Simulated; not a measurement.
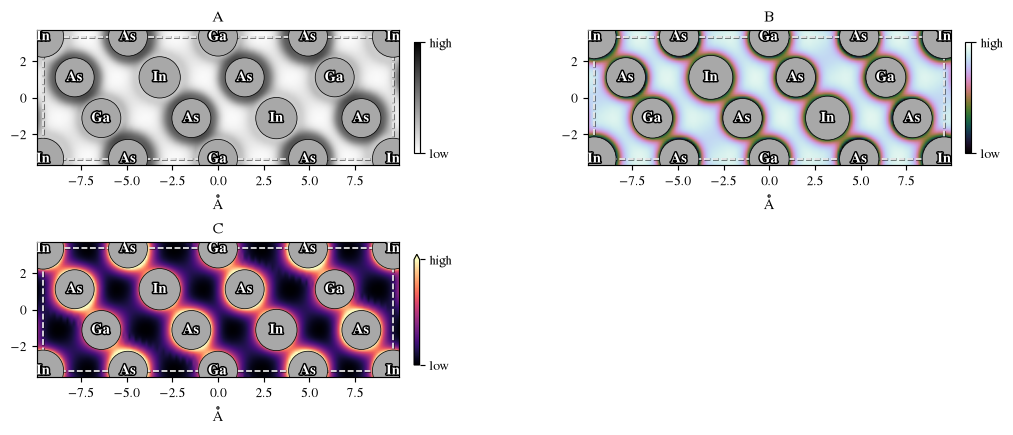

InGaAs₂: 3 fields on the (110) plane of the conventional cell, with unlabelled colour scales. Grey discs cover the atomic cores.

Space group R-3m; a cell that goes back to a database of computed crystals (as listed there, or changed since), not necessarily the ambient phase; started from the LiGaO2-166 prototype, which need not be the ambient phase.

These are results of DFT, r2SCAN+rVV10, plane waves, PAW, not measurements.

Q: Match the panels to the quantities (electron localisation function, electrostatic potential energy of an electron and valence pseudo-density).

A: Panel A: electron localisation function. Panel B: electrostatic potential energy of an electron (low next to the atoms, rising into the space between them). Panel C: valence pseudo-density. From the grid: Ga–As (2.67 Å): ρ at the midpoint is about 0.33 e/Å³; the ELF is about 0.65 at the midpoint. In–As (2.83 Å): the density is about 0.28 e/Å³ at the midpoint; the ELF is about 0.45 at the midpoint and 0.20 at its lowest between the atoms.

Run time: the r2SCAN+rVV10 relaxation behind this (4 atoms in its input) needed 3.8 min on 2 threads of Intel Xeon at 2.5 GHz (Skylake/Cascade Lake), with a peak memory of 0.86 GiB. The host was shared, and the program was a development build.
